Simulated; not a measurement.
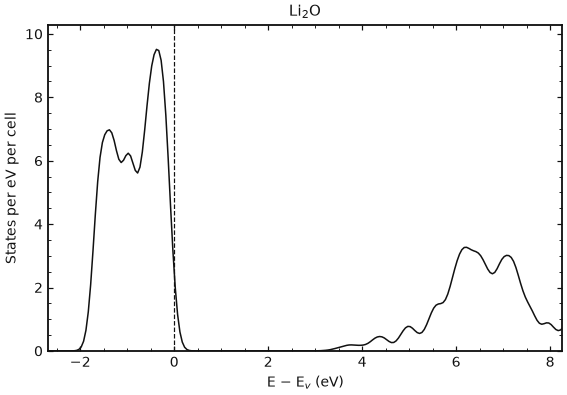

Density of states. Energies are counted from the top of the valence band. The curve is built from the levels of the k mesh with Gaussians 0.3 eV wide, which also blur the band edges.

This input was run:

```
crystal:
  lattice:
    - [4.1292572375, 0.0, 0.0]
    - [0.0, 4.1292572375, 0.0]
    - [0.0, 0.0, 4.1292572375]
  atoms:
    - { symbol: Li, position: [0.25, 0.25, 0.75] }
    - { symbol: Li, position: [0.75, 0.25, 0.25] }
    - { symbol: Li, position: [0.25, 0.75, 0.25] }
    - { symbol: Li, position: [0.75, 0.75, 0.75] }
    - { symbol: O, position: [0.5, 0.5, 0.5] }
    - { symbol: O, position: [0.0, 0.0, 0.0] }
kpoints:
  mp_grid: { grid: [8, 8, 8] }
  band_path:
    path: [[0.0, 0.0, 0.0], [0.0, 0.5, 0.0], [0.5, 0.5, 0.0], [0.5, 0.5, 0.5]]
    npoints: 1
hamiltonian:
  xc: r2scan
  dispersion: rvv10
  pseudopotentials: { paw: { folder: soft_1 } }
scf:
  occupations: { method: fermi_dirac, width: 0.03 }
  n_extra_bands: 5
output:
  forces: true
  stress: true
  eigenvalues: true
```

Run as:
```bash
dft run input.yaml --threads 2 --pin off --max-ram 2211MiB --backend cpu --events-out ev --progress --plain --runs-dir out
```

### Metal or insulator, going by the density of states?

There is a gap; over the k points computed it is 3.26 eV (indirect; the smallest direct gap is 3.78 eV).

### Where is the tallest peak of the filled states in the window?

Within the window shown, the tallest peak of the filled states lies 0.4 eV under the valence-band top, at about 9.5 states per eV and cell.

### How wide is the upper valence band?

The upper group of valence states starts about 1.7 eV under the valence-band top, with a gap beneath it; it holds about 12 electrons a cell.

Timing: the r2SCAN+rVV10 single point behind this (6 atoms in its input) took 6.1 s on 2 threads of Arm Neoverse V2. The host was shared with other jobs. The program was a development build.
